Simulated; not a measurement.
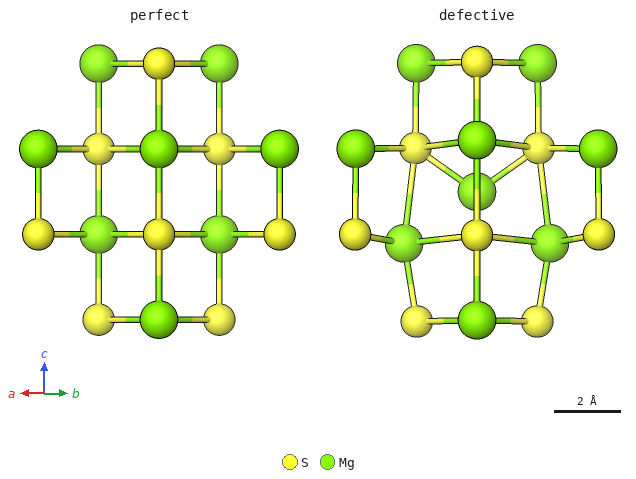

Left: perfect MgS. Right: the same region with one point defect, after relaxing the atoms in a supercell of 64 sites. A ball-and-stick model of the atoms within 4.6 Å of one point, in a slice 4.2 Å thick across the line of sight, seen along [110].

Method: DFT, PBEsol, PAW, plane waves. Set-up: plane-wave cutoff 420 eV; k-point mesh 1 × 1 × 1; mesh shifted by (0.25, 0.25, 0.25); no spin polarisation. Fermi-Dirac smearing of 0.01 eV. A uniform background neutralises the charged cell. The axes drawn are those of the host's conventional cell.

### What kind of defect was made?

An extra magnesium atom is put between the host's atoms (an interstitial).

The charge state of the cell is +2.

### What does the relaxation do around it?

The Mg atom starts at a place that has, in the undisturbed host, about 4 Mg at 2.24 to 2.25 Å, 4 S at 2.24 to 2.25 Å around it and ends with 4 S at 2.29 to 2.30 Å, 4 Mg at 2.71 to 2.72 Å. Of the host's atoms, a magnesium atom moves furthest from its site, by 0.47 Å.

Limits of the set-up: the cell is charged, on a uniform background, and energies carry no finite-size correction.

The PBEsol relaxation behind this (65 atoms in its input) took 3.5 s (wall time) on one NVIDIA GB200 GPU, with 8 threads of Arm Neoverse V2. Launch command: `dft run in.yaml --threads 8 --pin off --max-ram 118750MiB --runs-dir r --events-out ev --progress --plain --backend cuda --devices 0, --max-vram 170GiB`. The machine was shared, so the time is rough. The program was a development build.
